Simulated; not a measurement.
System: antifluorite-type Li₂S, space group Fm-3m, 3 atoms in the primitive cell, relaxed with r2SCAN; unstrained, cubic a = 5.691 Å. The cell is strained along z with the other two lengths held; symmetry fixes the atoms. Points keep the names of the unstrained cell; those that the strain makes unlike carry their directions on the cubic axes x, y, z. PBE, built-in PAW set, no spin polarisation, no spin-orbit coupling, 8×8×8 k mesh, 420 eV cutoff, Fermi-Dirac smearing of 0.02 eV.

At 0 % the lowest conduction levels at the points plotted lie 3.39 eV (X [100]/[010]), 3.39 eV (X [001]) and 4.29 eV (Γ) above the valence top at Γ.

How does each level move from −1.5 % to +4 %?

Answer. X [100]/[010] goes from 3.37 through a maximum of 3.39 eV near 0 % to 3.31 eV, X [001] rises by 0.18 eV and Γ falls by 0.29 eV. Unstrained, the X points are equivalent. At +4 % the lowest conduction level is 3.31 eV at X [100]/[010] and 3.48 eV at X [001] above the valence top, a splitting of 0.16 eV, or 40 meV for each 1 % of strain on average.

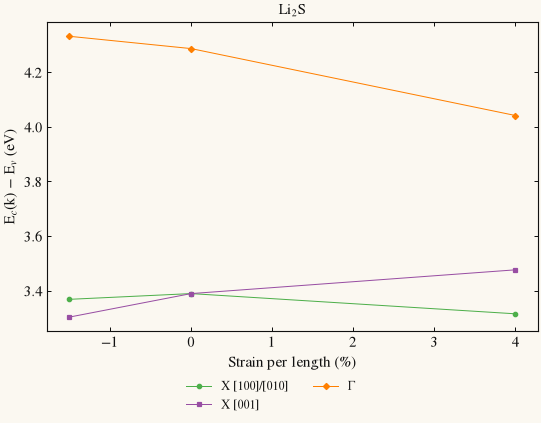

Lowest conduction level at each named k point, counted from the valence-band top at Γ.

```csv
strain,X [100]/[010] (eV),X [001] (eV),Γ (eV)
−1.5 %,3.37,3.30,4.33
0 %,3.39,3.39,4.29
+4 %,3.31,3.48,4.04
```

The strain splits the threefold valence top at Γ, and levels count from its highest part. LDA, GGA and most meta-GGA functionals understate gaps. The cell was built by a generator and needn't be a form met in nature.

Run times: 3 timed runs behind this (PBE single point; inputs of 3 atoms) needed 0.42 to 1.5 s of wall time each, on 2 to 4 threads of Arm Neoverse V2 (where recorded). Some hosts were shared with other jobs. The program was a development build.
